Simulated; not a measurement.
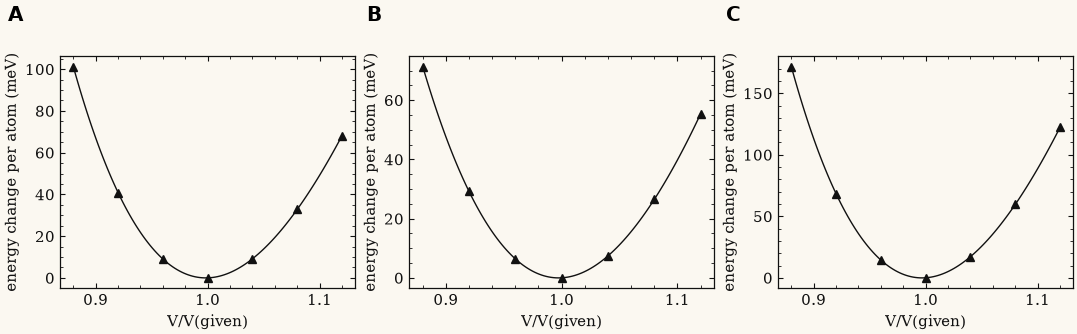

Each panel shows the energy change per atom against V/V(given) for one of these solids: Fe, Im-3m (No. 229), 9.8 Å³/atom; Sc, P6_3/mmc (No. 194), 22.6 Å³/atom; Te, P3_121 (No. 152), 31.5 Å³/atom.

How it was computed, with an electronic-structure code: plane-wave DFT, scalar-relativistic PAW made under PBE with cores redone for the functional, no dispersion; the given relaxed cell is scaled uniformly, energy at zero smearing counts from the unscaled cell, pressure at the given Fermi-Dirac smearing is positive in compression. Level: LDA, no spin polarisation.

> Match the panels to the solids.

A is Te (energy change per atom from 0 meV to 101 meV, V0 31.41 Å³/atom, B0 58 GPa); B is Sc (energy change per atom from 0.00 meV to 71.35 meV, V0 22.53 Å³/atom, B0 61.5 GPa); C is Fe (energy change per atom from 0 meV to 172 meV, V0 9.806 Å³/atom, B0 325 GPa).

For Fe, limits of the calculation: held non-magnetic: a magnetic state may lie lower.

For Te, limits of the calculation: bonds stretch with the cell, so the curve is stiffer than the relaxed crystal.

Run times: 21 timed runs behind this needed 0.8 to 13 s of wall time each (median 7.8 s), on 1 to 4 threads (processor not recorded). The program was a development build.
